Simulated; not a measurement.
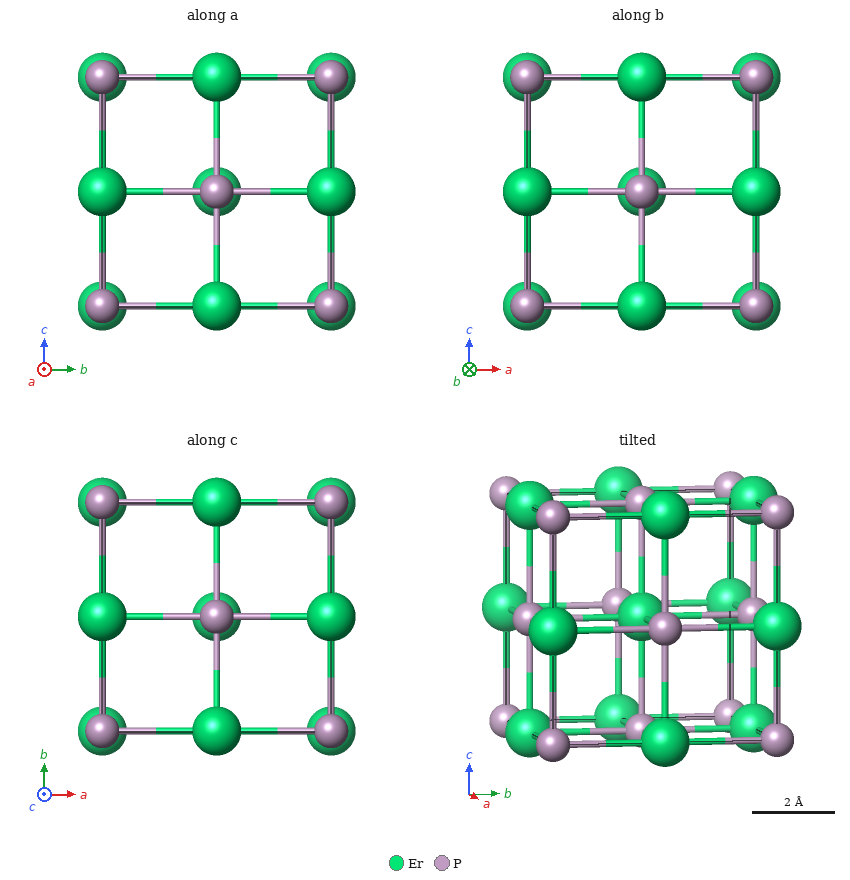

The crystal in a ball-and-stick representation, seen along the a axis, along the b axis, along the c axis and slightly off an axis. The edges of the conventional unit cell are marked.

Lattice parameters: a = 5.642 Å, b = 5.642 Å, c = 5.642 Å, α = 90.00°, β = 90.00°, γ = 90.00°. Put a along x and b in the xy plane.

### Express the structure as a POSCAR file.

```
Er P
1.0
     5.642    0.000    0.000
     0.000    5.642    0.000
     0.000    0.000    5.642
Er P
4 4
Direct
  0.5000 0.0000 0.0000
  0.5000 0.5000 0.5000
  0.0000 0.0000 0.5000
  0.0000 0.5000 0.0000
  0.0000 0.0000 0.0000
  0.0000 0.5000 0.5000
  0.5000 0.0000 0.5000
  0.5000 0.5000 0.0000
```

The structure comes from a structure type filled with these elements by a generator (whether the compound takes this form wasn't checked). The cell was then set to another volume. It was run through an electronic-structure code as a DFT input.

Timing: the PBE single point behind this (2 atoms in its input) took 25 s (wall time) on 2 threads of Intel Xeon 6975P-C (Granite Rapids), with a peak memory of 0.54 GiB. The host was shared with other jobs. The program was a development build.
